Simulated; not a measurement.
Consider YbAl$_{2}$.

```yaml
crystal:
  lattice:
    - [7.79700, 0.00000, 0.00000]
    - [0.00000, 7.79700, 0.00000]
    - [0.00000, 0.00000, 7.79700]
  atoms:
    - { symbol: Al, position: [0.12500, 0.12500, 0.12500] }
    - { symbol: Al, position: [0.62500, 0.62500, 0.12500] }
    - { symbol: Al, position: [0.62500, 0.12500, 0.62500] }
    - { symbol: Al, position: [0.12500, 0.62500, 0.62500] }
    - { symbol: Al, position: [0.12500, 0.37500, 0.37500] }
    - { symbol: Al, position: [0.62500, 0.87500, 0.37500] }
    - { symbol: Al, position: [0.62500, 0.37500, 0.87500] }
    - { symbol: Al, position: [0.12500, 0.87500, 0.87500] }
    - { symbol: Al, position: [0.37500, 0.37500, 0.12500] }
    - { symbol: Al, position: [0.87500, 0.87500, 0.12500] }
    - { symbol: Al, position: [0.87500, 0.37500, 0.62500] }
    - { symbol: Al, position: [0.37500, 0.87500, 0.62500] }
    - { symbol: Al, position: [0.37500, 0.12500, 0.37500] }
    - { symbol: Al, position: [0.87500, 0.62500, 0.37500] }
    - { symbol: Al, position: [0.87500, 0.12500, 0.87500] }
    - { symbol: Al, position: [0.37500, 0.62500, 0.87500] }
    - { symbol: Yb, position: [0.50000, 0.00000, 0.00000] }
    - { symbol: Yb, position: [0.00000, 0.50000, 0.00000] }
    - { symbol: Yb, position: [0.00000, 0.00000, 0.50000] }
    - { symbol: Yb, position: [0.50000, 0.50000, 0.50000] }
    - { symbol: Yb, position: [0.75000, 0.25000, 0.25000] }
    - { symbol: Yb, position: [0.25000, 0.75000, 0.25000] }
    - { symbol: Yb, position: [0.25000, 0.25000, 0.75000] }
    - { symbol: Yb, position: [0.75000, 0.75000, 0.75000] }
```

Space group Fd-3m; built by placing these elements on a known structure type; computed pressure about 2 GPa in this cell; computed without spin polarisation; no Hubbard U on the f states and no spin–orbit coupling.

The calculation used DFT, PAW plane waves, PBE.

**Predict the electron localisation function between the atoms.**

Al–Al (2.76 Å): the ELF peaks at about 0.70 between the atoms.
Yb–Al (3.23 Å): the ELF peaks at about 0.65 in the valence shell of Al, 1.1 Å from its nucleus, and drops to about 0.10 between the two atoms.

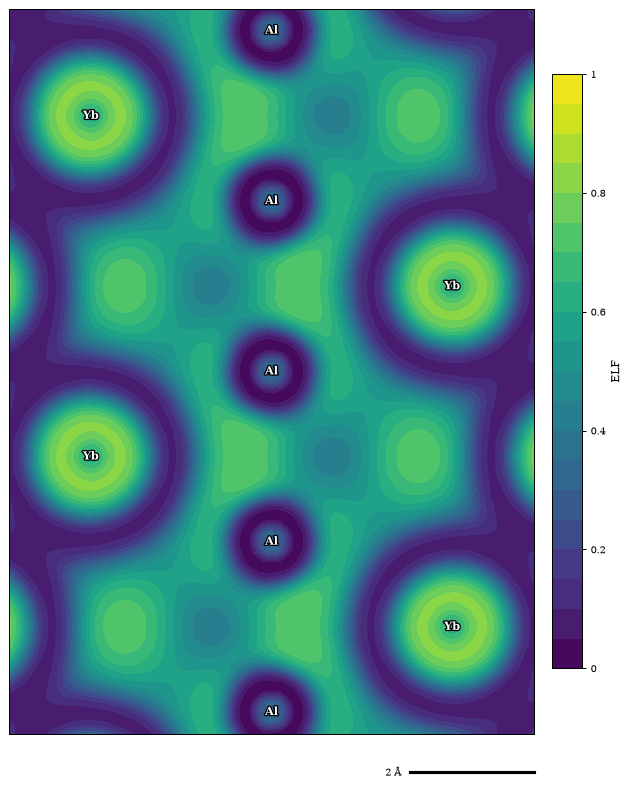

Computed electron localisation function on the (110) plane of the conventional cell. 

Core electrons are frozen (PAW), and the valence fields are smoothed inside the atomic spheres.

The run behind this (6 atoms in its input) took 34 s of wall time on one thread (processor not recorded). The program was a development build.
